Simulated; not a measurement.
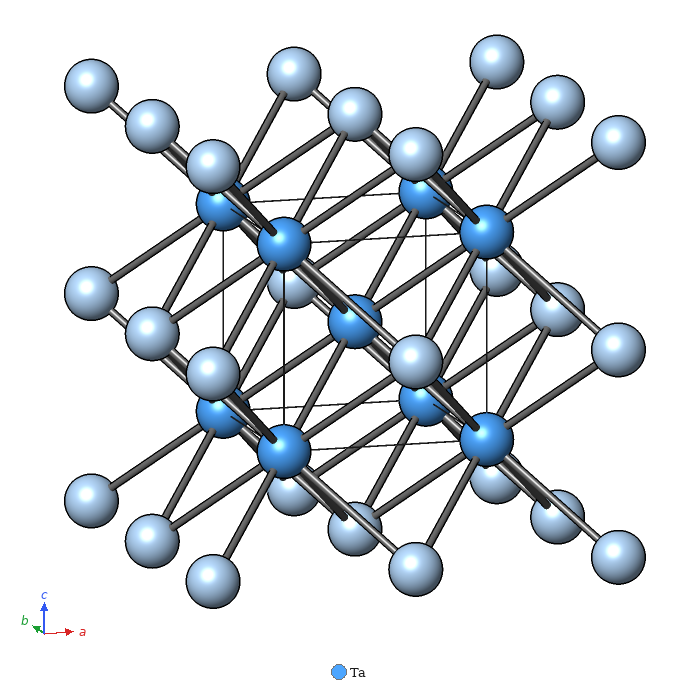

This ball-and-stick model is shown slightly off an axis. Thin lines show the conventional unit cell, with boundary atoms drawn in all their periodic places. Every bond is drawn to its end, so some atoms lie outside the box, in fainter colours.

Ta, body-centred cubic (W type), space group Im-3m (No. 229), a = 3.319 Å, b = 3.319 Å, c = 3.319 Å, α = 90.00°, β = 90.00°, γ = 90.00°. Origin of the cell: a structure as deposited in the Crystallography Open Database. Earlier steps of the study may have refined or changed the cell and positions. It was the input of a calculation with the program.

This one geometry was computed with an electronic-structure code (DFT, plane waves, PAW) at three levels of theory: PBE with spin-orbit coupling, PBE and r2SCAN.

### Which level gives the highest pressure at this volume, and what does that say about its equilibrium volume?

Highest: PBE with spin-orbit coupling (-0.1 GPa) and PBE (0.0 GPa), which points to the largest equilibrium volume. Lowest, with the smallest volume: r2SCAN (-2.6 GPa). Levels within 0.5 GPa of each other can't be told apart.

### How does the band gap change with the level of theory?

All levels give a metal.

### Collect the results in a table.

| level | cutoff (eV) | k-mesh of the run's cell | gap (eV) | pressure (GPa) |
| --- | --- | --- | --- | --- |
| PBE with spin-orbit coupling | 420 | 24×24×24 | metal | -0.1 |
| PBE | 420 | 24×24×24 | metal | 0.0 |
| r2SCAN | 500 | 24×24×24 | metal | -2.6 |

Gaps are taken on the k-mesh or band path of each run.

Wall-clock times: PBE single point, 19 s; r2SCAN single point, 32 s; PBE single point with spin-orbit coupling, 36 s. They ran on one thread of Arm Neoverse V2. Launch command: `dft run input.yaml --threads 1 --pin off --max-ram 2560MiB --backend cpu --events-out ev --progress --plain --runs-dir out`. This isn't a like-for-like benchmark. The hosts were shared with other jobs. The program was a development build.
